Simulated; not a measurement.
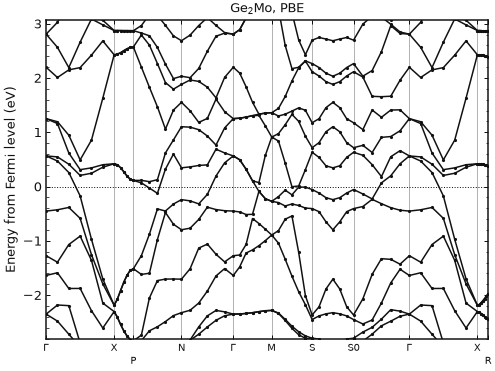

Describe the figure.

Band structure of Ge$_{2}$Mo, space group I4_1/amd (No. 141), 6 atoms in the cell, a structure borrowed from another compound. Computed with an electronic-structure code: DFT with PBE, PAW plane waves, no spin polarisation, 8×8×8 k mesh, Fermi-Dirac smearing of 0.1 eV. Energies are counted from the Fermi level. The path runs straight from each named point to the next. The path has few k points, so lines between them are rough.

A metal: bands cross the Fermi level along this path. The last band that the electron count would fill rises to 0.56 eV above the Fermi level at Γ, leaving holes there, and the next band dips to 0.12 eV below it between P and N, holding electrons: an overlap of 0.69 eV. At R the nearest levels lie 1.97 eV below and 0.38 eV above the Fermi level.

The structure was built from a prototype or by substitution, so it need not be a known phase. The atoms aren't at rest in this cell (largest force 1.9 eV/Å), so the relaxed material can differ. The cell is at 30 GPa in this functional.

Cost: the run behind this (6 atoms in its input) took 85 s (wall time) on one thread (processor not recorded). The program was a development build.
